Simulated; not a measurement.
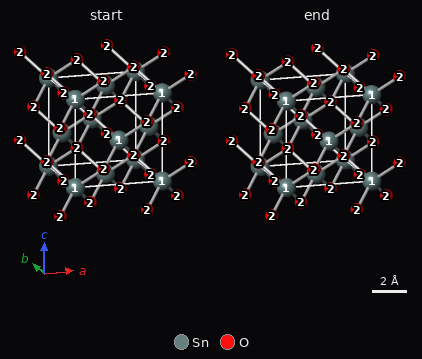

The structure of crystalline SnO (built on the zincblende type) before (left) and after (right) a relaxation, at one scale.

Style: ball-and-stick. Shown: the conventional cell (4 times the calculation's cell), slightly off an axis. Lengths and directions refer to the drawn axes.

These are results of an electronic-structure code, DFT, PBEsol, plane waves, PAW, not measurements.

Input file:
```yaml
crystal:
  lattice:
    - [0.0, 2.7385995465, 2.7385995465]
    - [2.7385995465, 0.0, 2.7385995465]
    - [2.7385995465, 2.7385995465, 0.0]
  atoms:
    - { symbol: Sn, position: [0.0, 0.0, 0.0] }
    - { symbol: O, position: [0.25, 0.25, 0.25] }
kpoints:
  mp_grid: { grid: [8, 8, 8] }
hamiltonian:
  xc: pbesol
scf:
  occupations: { method: fermi_dirac, width: 0.02 }
relax:
  f_tol: 0.005
  cell: {}
output:
  write_density: true
  write_potential: true
  elf: true
  volumetric_format: npy
```

Run as
```bash
dft run input.yaml --threads 2 --pin off --max-ram 2211MiB --backend cpu --events-out ev --progress --plain --runs-dir out
```

Q: Summarise the run.

A: The atoms keep their places relative to the cell (all moves are under 0.005 Å). Cell: a = b = c 5.477 → 5.375 Å (−1.9 %). Volume −5.5 %. Near-neighbour distances that change, for instance: Sn1–O2 2.372 → 2.327 Å. The space group stays F-43m (No. 216). The energy falls by 10.9 meV per atom in 3 accepted moves (5 points after the start). All forces vanish by symmetry, so only the cell relaxes. The pressure goes from −3.11 to −0.01 GPa. The SCF was repeated twice at an unchanged geometry on a basis and grid sized afresh for the cell, which shifted the energy by 2.0 meV per atom at most. Cost: 11 s on 2 threads of Arm Neoverse N1 (shared host), peak memory 0.33 GiB.
